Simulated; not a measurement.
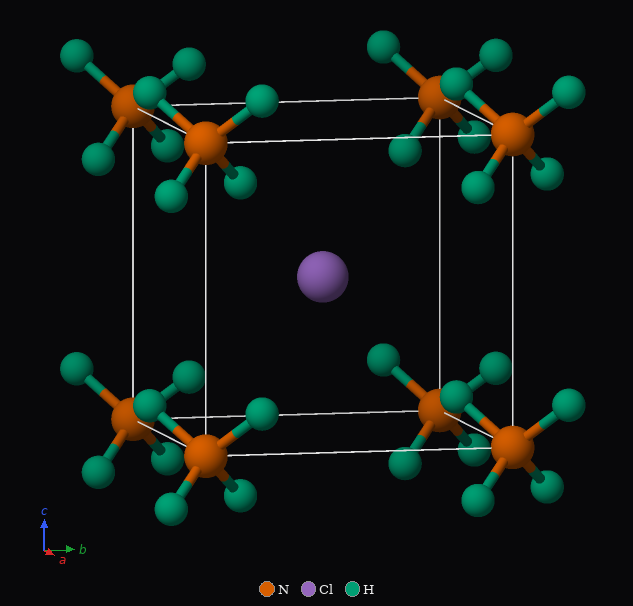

The crystal in a ball-and-stick representation, seen slightly off an axis. The wireframe shows the simulation cell. Finite groups of bonded atoms are drawn whole.

```xyz
6
Lattice="3.9541 0.0000 0.0000 0.0000 3.9541 0.0000 0.0000 0.0000 3.9541" Properties=species:S:1:pos:R:3 pbc="T T T"
N     0.0000    0.0000    0.0000
Cl    1.9771    1.9771    1.9771
H     0.5852    0.5852    0.5852
H     0.5852    3.3689    3.3689
H     3.3689    3.3689    0.5852
H     3.3689    0.5852    3.3689
```

Setup: DFT, PAW plane waves, PBE; plane waves up to 420 eV, a 7×7×7 k-point grid, Fermi-Dirac smearing of 0.1 eV, no spin polarisation.

What does a Bader analysis give?

Answer. H +0.47 e; N -1.11 e; Cl -0.79 e.

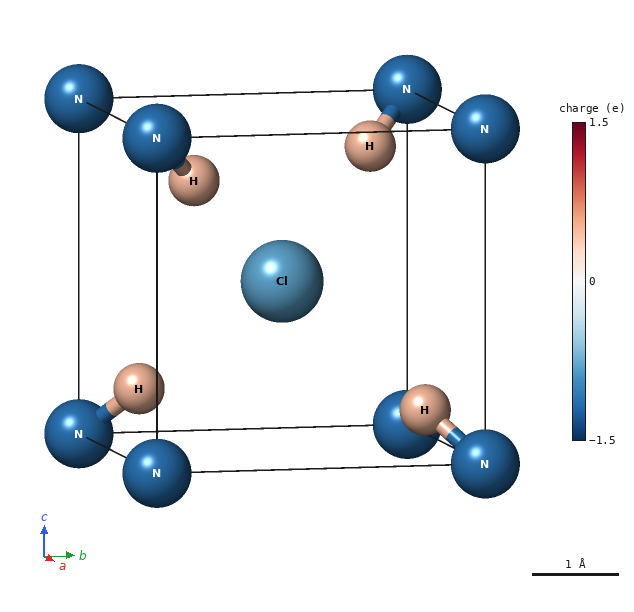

The atoms coloured by those charges.

Note that this is a generated cell, made by putting these elements into a known structure type (the compound may or may not exist in this form), and that it hasn't been relaxed. It was the input of a calculation with the program.

At this level of theory the cell isn't at rest (force components up to 0.6 eV/Å), so its distances can differ from those at equilibrium, the more so the softer the solid.

Time and hardware: the run behind this (6 atoms in its input) needed 56 s of wall time on one thread (processor not recorded). The program was a development build.
